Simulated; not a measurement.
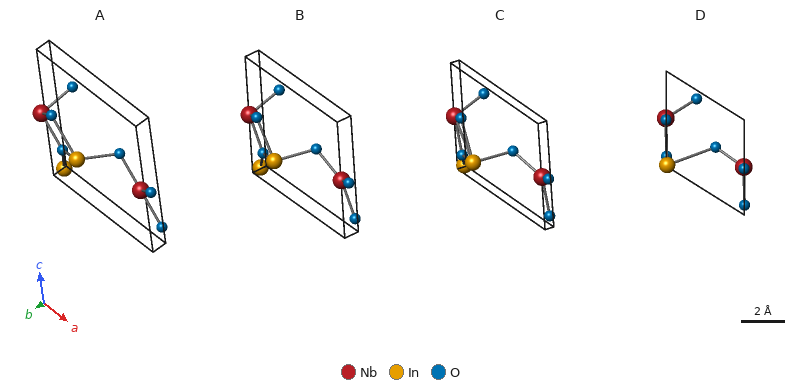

4 geometries from one relaxation of solid NbInO$_{4}$ (built on the BPS4-23 type type), in shuffled order. A ball-and-stick model of the cell of the calculation, seen along the b axis.

Case: shaken.

Computed with an electronic-structure code, DFT, PBEsol, plane waves, PAW. Settings: plane-wave cutoff 420 eV; k-point mesh 6 × 6 × 6; occupations fermi dirac; smearing width 0.05 eV; no spin polarisation; cell and atoms relaxed; force threshold 0.01 eV/Å; at most 120 steps.

### Put them in the order of the run, from the start to the converged end.

D, C, B, A. They are steps 0, 5, 13, 31, at +357 meV per atom, +212 meV per atom, +46.0 meV per atom relative to the last. After 25 accepted moves (31 points after the start) the energy has fallen by 357 meV per atom. The largest force component goes from 2 to 0.00032 eV/Å. Pressure: 5.96 GPa at the start and 0.00 GPa at the end. The line search rejected the trial step at point 18 of the run, counted from 0. The SCF was repeated 5 times at an unchanged geometry on a basis and grid sized afresh for the cell, which shifted the energy by 71.3 meV per atom at most. The In atom moves most relative to the cell: 0.66 Å along [1 0 1]. Largest moves by element: In 0.66 Å, Nb 0.63 Å, O 0.53 Å. The drawn cell changes as follows: a 4.682 → 6.197 Å (+32.4 %), b 4.616 → 3.874 Å (−16.1 %), c 4.673 → 6.197 Å (+32.6 %), α 105.1° → 108.2°, β 112.6° → 127.5°, γ 111.0° → 108.2°; the volume changes by +8.1 %. Near-neighbour distances that change, for instance: In–O 2.574 → 4.164 Å, Nb–O 2.775 → 1.971 Å, Nb–O 2.702 → 1.971 Å, In–Nb 2.814 → 3.387 Å. New near contacts form: Nb–O (2.70 → 1.97 Å), Nb–O (2.77 → 1.97 Å). Among the angles between lasting bonds that change: O–Nb–O 117.4° → 179.8°, O–In–O 126.5° → 179.9°, O–In–O 70.2° → 111.5°. The space group (tolerance 0.01 Å) goes from P1 (No. 1) to I-4m2 (No. 119). Cost: 7.4 min on 2 threads of Arm Neoverse V1, with other jobs on the host, peak memory 0.53 GiB.
